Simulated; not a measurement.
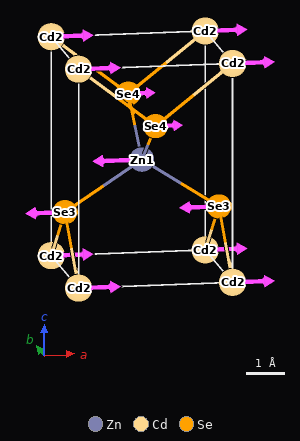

Normal modes of solid ZnCdSe₂ (a generated structure), space group P-4m2 (No. 115), at the zone centre. The optical levels lie at 53 (×2), 155, 166 (×2), 173, 183, 185 (×2) cm⁻¹. One mode is drawn. The pink arrows are the displacements of the atoms (eigenvector over the root of the mass), of arbitrary overall length and sign. A ball-and-stick model of the cell of the calculation, seen slightly off an axis.

The calculation used an electronic-structure code, DFT PBE, scalar-relativistic, plane waves, PAW. Settings: plane-wave cutoff 420 eV; k-point mesh 6 × 6 × 6; occupations fixed; no spin polarisation.

Frequencies are those without the non-analytic (LO–TO) term.

### Which of these frequencies is the drawn mode's?

The level at 53 cm⁻¹. This is the E mode (doubly degenerate; one member of the set is drawn), the lowest optical level, infrared- and Raman-active by symmetry. All motion is along a; it mainly bends the Se–Zn, Cd–Se bonds; the kinetic energy is shared as Cd 36 %, Zn 33 %, Se 31 %. Its infrared intensity is 0.026 (D/Å)²/amu for the set.

Run time: the PBE phonon run behind this took 21 min on one thread of Intel Xeon at 2.7 GHz, with a peak memory of 1.9 GiB. Command: `dft run input.yaml --threads 1 --pin off --max-ram 2560MiB --backend cpu --events-out ev --progress --plain --runs-dir out`. The host was shared, so the time is rough. The program was a development build.
